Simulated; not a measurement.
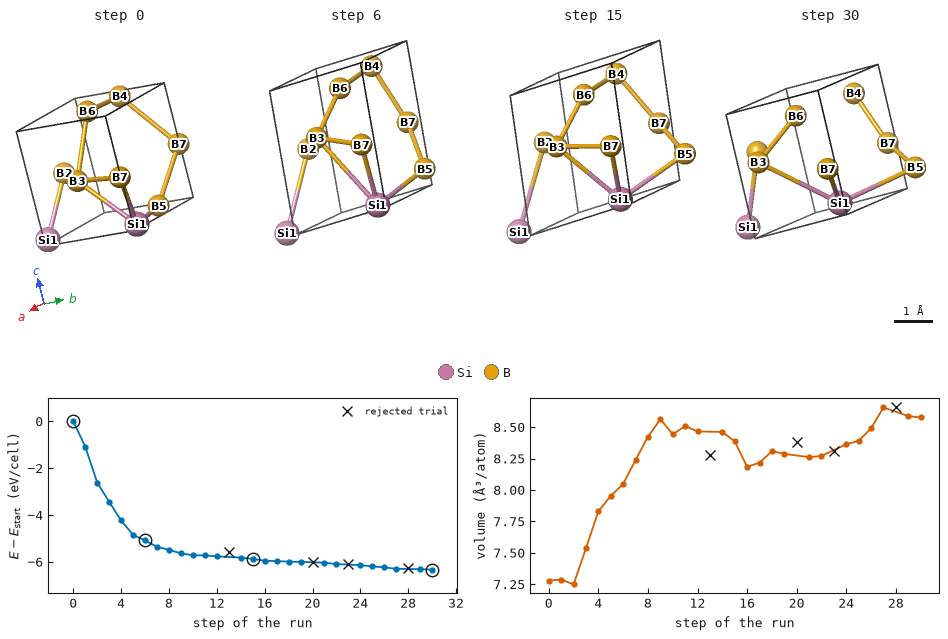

Frames of a relaxation of a crystal of SiB$_{6}$ (a generated structure, set up in P1) (coarse preliminary run), marked on the history of the run. A ball-and-stick model of the cell of the calculation, reduced to other axes, seen slightly off an axis. Lengths and directions refer to the drawn axes.

Level of theory: DFT PBE, scalar-relativistic, plane waves, PAW. Settings: plane-wave cutoff 420 eV; k-point mesh 6 × 6 × 6; occupations gaussian; smearing width 0.2 eV; no spin polarisation; cell and atoms relaxed; force threshold 0.025 eV/Å; at most 60 steps.

What happens along the run?

The run was cut off at its time limit before it had confirmed the relaxation, so the last structure need not be the relaxed one. B5 moves most relative to the cell: 1.43 Å roughly along [−2 2 1]. Largest moves by element: B 1.43 Å, Si 0.61 Å. The volume changes by +17.8 %, with a 4.094 → 4.403 Å (+7.6 %), b 4.140 → 4.563 Å (+10.2 %), c 4.162 → 4.687 Å (+12.6 %), α 60.8° → 54.9°, β 60.7° → 55.0°, γ 61.3° → 57.6°. Some distances before and after: B5–B6 2.184 → 4.051 Å, Si1–B5 3.734 → 2.173 Å, B3–B4 2.118 → 3.574 Å, B5–B7 2.336 → 3.764 Å. Among the angles between lasting bonds that change: B3–B6–B5 96.7° → 142.9°, B6–B5–B7 101.6° → 147.8°, Si1–B7–B5 75.6° → 118.7°. The space group stays P1 (No. 1). The energy falls by 6.328 eV per cell of the calculation in 26 accepted moves (30 points after the start). The largest force component goes from 6.4 to 0.36 eV/Å. The pressure goes from 16.24 to 0.18 GPa. The line search rejected the trial steps at points 13, 20, 23, 28 of the run, counted from 0. Cost: 5.5 min on 1 thread of Arm Neoverse V2, on a shared host, peak memory 0.4 GiB. From step 0 to 6: B5 moves most (0.78 Å), volume +10.6 %, energy −5.080 eV per cell of the calculation. From step 6 to 15: Si and B atoms move most (0.47 Å), volume +4.2 %, energy −0.789 eV per cell of the calculation. From step 15 to 30: B atoms move most (0.44 Å), volume +2.3 %, energy −0.458 eV per cell of the calculation.

```json
{"step": "0", "E − E(0), meV/atom": "0.00", "largest force component, eV/Å": "6.3831", "pressure, GPa": "16.24", "volume, Å³/atom": "7.279", "note": ""}
{"step": "1", "E − E(0), meV/atom": "-153.31", "largest force component, eV/Å": "4.0978", "pressure, GPa": "9.50", "volume, Å³/atom": "7.288", "note": ""}
{"step": "2", "E − E(0), meV/atom": "-373.03", "largest force component, eV/Å": "1.2952", "pressure, GPa": "10.55", "volume, Å³/atom": "7.249", "note": ""}
{"step": "3", "E − E(0), meV/atom": "-490.87", "largest force component, eV/Å": "1.4265", "pressure, GPa": "6.53", "volume, Å³/atom": "7.537", "note": ""}
{"step": "4", "E − E(0), meV/atom": "-604.13", "largest force component, eV/Å": "1.2100", "pressure, GPa": "4.39", "volume, Å³/atom": "7.831", "note": ""}
{"step": "5", "E − E(0), meV/atom": "-692.10", "largest force component, eV/Å": "0.7890", "pressure, GPa": "3.47", "volume, Å³/atom": "7.953", "note": ""}
{"step": "6", "E − E(0), meV/atom": "-725.77", "largest force component, eV/Å": "1.5329", "pressure, GPa": "3.65", "volume, Å³/atom": "8.048", "note": ""}
{"step": "7", "E − E(0), meV/atom": "-764.74", "largest force component, eV/Å": "0.6301", "pressure, GPa": "1.50", "volume, Å³/atom": "8.239", "note": ""}
{"step": "8", "E − E(0), meV/atom": "-783.63", "largest force component, eV/Å": "0.8841", "pressure, GPa": "0.55", "volume, Å³/atom": "8.424", "note": ""}
{"step": "9", "E − E(0), meV/atom": "-804.63", "largest force component, eV/Å": "0.4828", "pressure, GPa": "-1.56", "volume, Å³/atom": "8.563", "note": ""}
{"step": "10", "E − E(0), meV/atom": "-816.26", "largest force component, eV/Å": "0.5570", "pressure, GPa": "1.25", "volume, Å³/atom": "8.444", "note": ""}
{"step": "11", "E − E(0), meV/atom": "-817.19", "largest force component, eV/Å": "0.4930", "pressure, GPa": "-1.06", "volume, Å³/atom": "8.509", "note": ""}
{"step": "12", "E − E(0), meV/atom": "-822.95", "largest force component, eV/Å": "0.5012", "pressure, GPa": "-0.44", "volume, Å³/atom": "8.466", "note": ""}
{"step": "13", "E − E(0), meV/atom": "-796.58", "largest force component, eV/Å": "0.7073", "pressure, GPa": "3.58", "volume, Å³/atom": "8.280", "note": "rejected"}
{"step": "14", "E − E(0), meV/atom": "-830.72", "largest force component, eV/Å": "0.2355", "pressure, GPa": "-0.47", "volume, Å³/atom": "8.462", "note": ""}
{"step": "15", "E − E(0), meV/atom": "-838.54", "largest force component, eV/Å": "0.4023", "pressure, GPa": "-1.64", "volume, Å³/atom": "8.387", "note": ""}
{"step": "16", "E − E(0), meV/atom": "-849.46", "largest force component, eV/Å": "0.3876", "pressure, GPa": "1.36", "volume, Å³/atom": "8.185", "note": ""}
{"step": "17", "E − E(0), meV/atom": "-852.25", "largest force component, eV/Å": "0.4408", "pressure, GPa": "1.65", "volume, Å³/atom": "8.218", "note": ""}
{"step": "18", "E − E(0), meV/atom": "-855.18", "largest force component, eV/Å": "0.4404", "pressure, GPa": "-0.85", "volume, Å³/atom": "8.309", "note": ""}
{"step": "19", "E − E(0), meV/atom": "-856.60", "largest force component, eV/Å": "0.2899", "pressure, GPa": "-1.01", "volume, Å³/atom": "8.288", "note": ""}
{"step": "21", "E − E(0), meV/atom": "-861.91", "largest force component, eV/Å": "0.2070", "pressure, GPa": "0.23", "volume, Å³/atom": "8.262", "note": ""}
{"step": "22", "E − E(0), meV/atom": "-869.91", "largest force component, eV/Å": "0.3775", "pressure, GPa": "0.70", "volume, Å³/atom": "8.271", "note": ""}
{"step": "23", "E − E(0), meV/atom": "-867.59", "largest force component, eV/Å": "0.8209", "pressure, GPa": "2.48", "volume, Å³/atom": "8.312", "note": "rejected"}
{"step": "24", "E − E(0), meV/atom": "-877.05", "largest force component, eV/Å": "0.4056", "pressure, GPa": "-0.55", "volume, Å³/atom": "8.365", "note": ""}
{"step": "25", "E − E(0), meV/atom": "-883.89", "largest force component, eV/Å": "0.3033", "pressure, GPa": "0.72", "volume, Å³/atom": "8.392", "note": ""}
{"step": "26", "E − E(0), meV/atom": "-890.11", "largest force component, eV/Å": "0.3079", "pressure, GPa": "0.75", "volume, Å³/atom": "8.491", "note": ""}
{"step": "27", "E − E(0), meV/atom": "-898.96", "largest force component, eV/Å": "0.4456", "pressure, GPa": "-0.62", "volume, Å³/atom": "8.657", "note": ""}
{"step": "28", "E − E(0), meV/atom": "-893.18", "largest force component, eV/Å": "0.3943", "pressure, GPa": "0.54", "volume, Å³/atom": "8.664", "note": "rejected"}
{"step": "29", "E − E(0), meV/atom": "-901.41", "largest force component, eV/Å": "0.3874", "pressure, GPa": "-0.51", "volume, Å³/atom": "8.588", "note": ""}
{"step": "30", "E − E(0), meV/atom": "-904.00", "largest force component, eV/Å": "0.3606", "pressure, GPa": "0.18", "volume, Å³/atom": "8.577", "note": ""}
```
